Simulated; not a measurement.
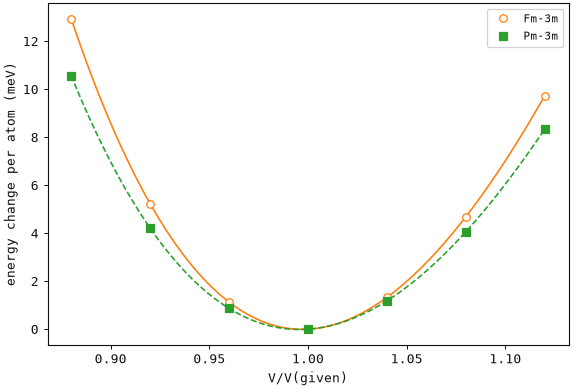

Plotted: energy change per atom against V/V(given), with one curve for each structure, for K. Each energy curve has its own zero, so the curves don't rank the structures.

Method: plane-wave DFT, scalar-relativistic PAW made under PBE with cores redone for the functional, no dispersion; the given relaxed cell is scaled uniformly, energy at zero smearing counts from the unscaled cell, pressure at the given Fermi-Dirac smearing is positive in compression. Level: revPBE, no spin polarisation.

- wave cutoff: 420 eV
- smearing width: 0.1 eV

Settings that differ: Fm-3m: k mesh 13×13×13; Pm-3m: k mesh 8×8×8; V(given) differs: Fm-3m 80.11 Å³/atom, Pm-3m 85.67 Å³/atom.

Order the curves by fitted bulk modulus, smallest first.

Answer. Pm-3m 2.43, Fm-3m 3.10 GPa.

The computed values:

Fm-3m:
```csv
V/V(given),energy change per atom (meV)
0.88,12.94
0.92,5.23
0.96,1.13
1.00,0.00
1.04,1.33
1.08,4.69
1.12,9.74
```

Pm-3m:
```csv
V/V(given),energy change per atom (meV)
0.88,10.57
0.92,4.21
0.96,0.87
1.00,0.00
1.04,1.18
1.08,4.07
1.12,8.35
```

Run times: 14 timed runs behind this (revPBE equation of state) took 0.64 to 2.8 s of wall time each (median 1.5 s), on 2 threads (processor not recorded). The program was a development build.
